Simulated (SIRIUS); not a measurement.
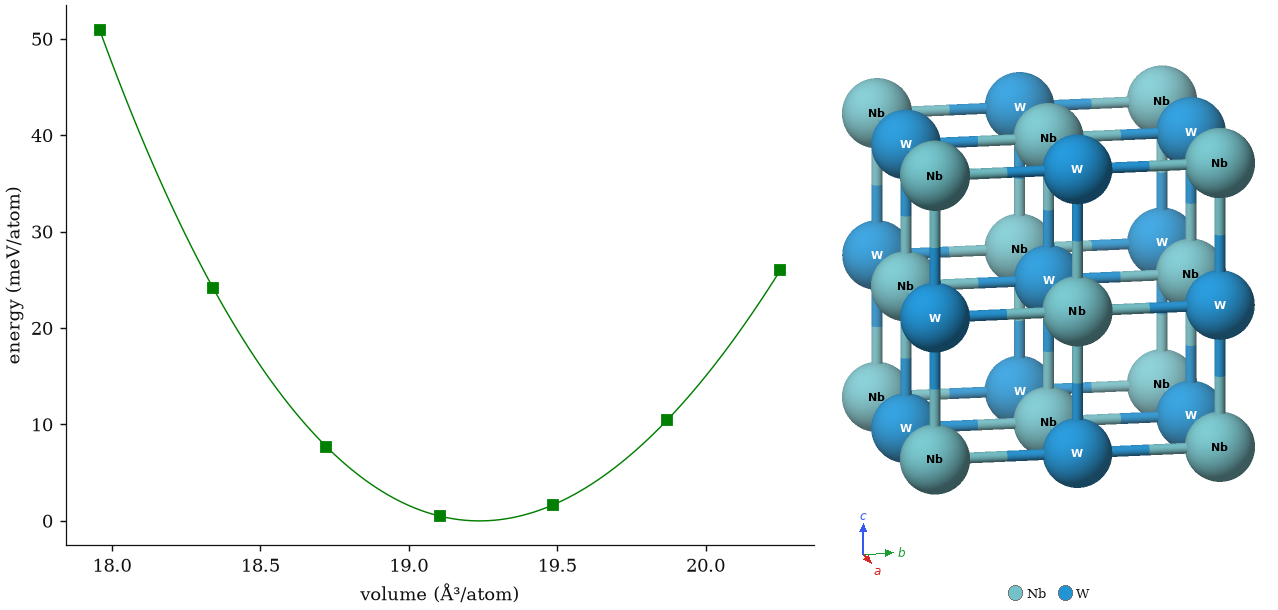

Computed with SIRIUS 7.10.0: plane-wave DFT, no spin polarisation; energies at scaled volumes of the given cell, shape and fractions fixed, counted from the fit's minimum, third-order Birch-Murnaghan fit. Level: PBE.

```csv
setting,value
k mesh,9×9×9
occupations,Fermi–Dirac
smearing width,0.05 eV
potentials,dojo sr pbe 0.4.1 standard
wave cutoff,1127 eV
density cutoff,4507 eV
```

Cell as given: a = 3.781 Å, b = 3.781 Å, c = 3.781 Å, α = 60.00°, β = 60.00°, γ = 60.00°; 2 atoms.

Caption: Energy against volume for NbW, space group Fm-3m (No. 225) (cell built by us, not taken from a database). The conventional cell is drawn beside the plot.

A third-order Birch–Murnaghan fit gives V0 = 19.24 Å³/atom, B0 = 170 GPa and B′ = 4.2. The energy is 50.89 meV/atom at volume 17.96 Å³/atom and 25.98 meV/atom at 20.25 Å³/atom; the lowest computed point is at volume 19.10 Å³/atom (0.50 meV/atom), and no other minimum shows.

A run of the PBE equation of state behind this (2 atoms in its input) took 8.9 min of wall time on one thread of Arm Neoverse V1. The host was shared with other jobs.
